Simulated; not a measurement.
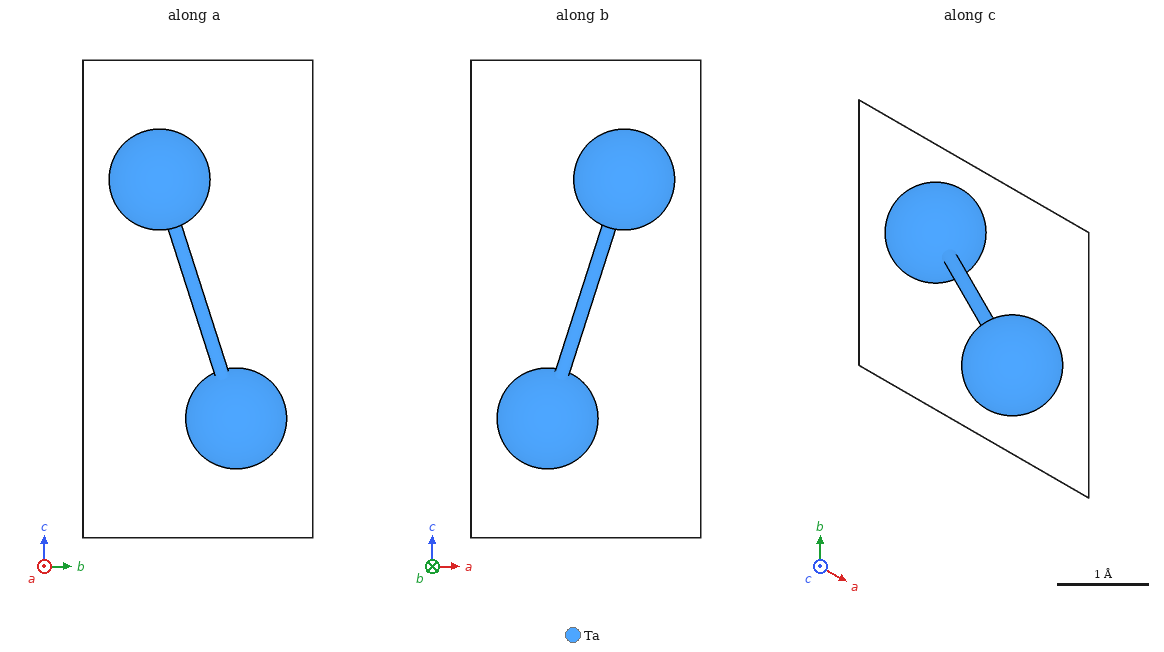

Ball-and-stick representation of a periodic structure, projected along the a axis, along the b axis and along the c axis. Lines trace the edges of the conventional unit cell.

Lattice parameters: a = 2.9176 Å, b = 2.9176 Å, c = 5.2524 Å, α = 90.000°, β = 90.000°, γ = 120.000°.

### Turn the picture into a CIF in P1 with every atom of the cell.

```cif
data_structure
_symmetry_space_group_name_H-M 'P 1'
_symmetry_Int_Tables_number 1
_cell_length_a 2.9176
_cell_length_b 2.9176
_cell_length_c 5.2524
_cell_angle_alpha 90.000
_cell_angle_beta 90.000
_cell_angle_gamma 120.000
_cell_volume 38.72
loop_
_atom_site_label
_atom_site_type_symbol
_atom_site_fract_x
_atom_site_fract_y
_atom_site_fract_z
_atom_site_occupancy
Ta1 Ta 0.3333 0.6667 0.2500 1
Ta2 Ta 0.6667 0.3333 0.7500 1
```

The cell started as a structure type filled with this element by a generator (whether the element takes this form wasn't checked). Earlier steps of the study may have refined or changed the cell and positions. It went into a calculation with the program.

Run time: the run behind this (2 atoms in its input) took 2.6 s on 2 threads of Arm Neoverse V2. The host was shared with other jobs. The program was a development build.
